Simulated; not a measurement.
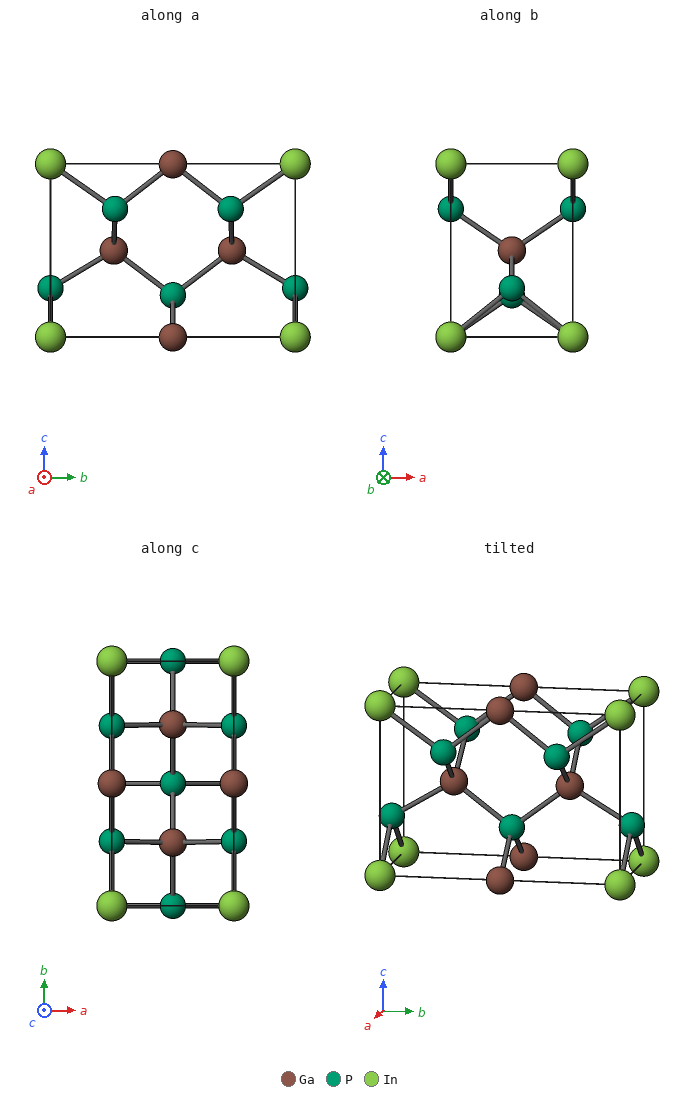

We look at a ball-and-stick model of the crystal along the a axis, along the b axis, along the c axis and slightly off an axis. One conventional unit cell is framed, with atoms on its boundary repeated.

Lattice parameters: a = 3.9271 Å, b = 7.8740 Å, c = 5.5704 Å, α = 90.000°, β = 90.000°, γ = 90.000°.

### Convert the drawing into a CIF with its space group and independent sites, with free fractional coordinates to two decimals.

```cif
data_structure
_symmetry_space_group_name_H-M 'P m m 2'
_symmetry_Int_Tables_number 25
_cell_length_a 3.9271
_cell_length_b 7.8740
_cell_length_c 5.5704
_cell_angle_alpha 90.000
_cell_angle_beta 90.000
_cell_angle_gamma 90.000
_cell_volume 172.25
loop_
_atom_site_label
_atom_site_type_symbol
_atom_site_symmetry_multiplicity
_atom_site_Wyckoff_symbol
_atom_site_fract_x
_atom_site_fract_y
_atom_site_fract_z
_atom_site_occupancy
Ga1 Ga 2 h 0.50 0.26 0.50 1
P1 P 2 g 0.00 0.26 0.74 1
Ga2 Ga 1 b 0.00 0.50 0.00 1
P2 P 1 d 0.50 0.50 0.24 1
In1 In 1 a 0.00 0.00 0.00 1
P3 P 1 c 0.50 0.00 0.28 1
```

The structure was taken from a structure type filled with these elements by a generator (whether the compound takes this form wasn't checked). Earlier steps of the study, as a rule a relaxation of our own, may have changed the cell and positions, so they can lie some per cent off the listed ones. It was the input of a calculation with the program.

The r2SCAN single point behind this (8 atoms in its input) needed 16 s (wall time) on 4 threads of Intel Xeon Platinum 8488C (Sapphire Rapids), with a peak memory of 1 GiB. The command was `dft run input.yaml --threads 4 --pin off --max-ram 6451MiB --backend cpu --events-out ev --progress --plain --runs-dir out`. The host was shared, so the time is rough. The program was a development build.
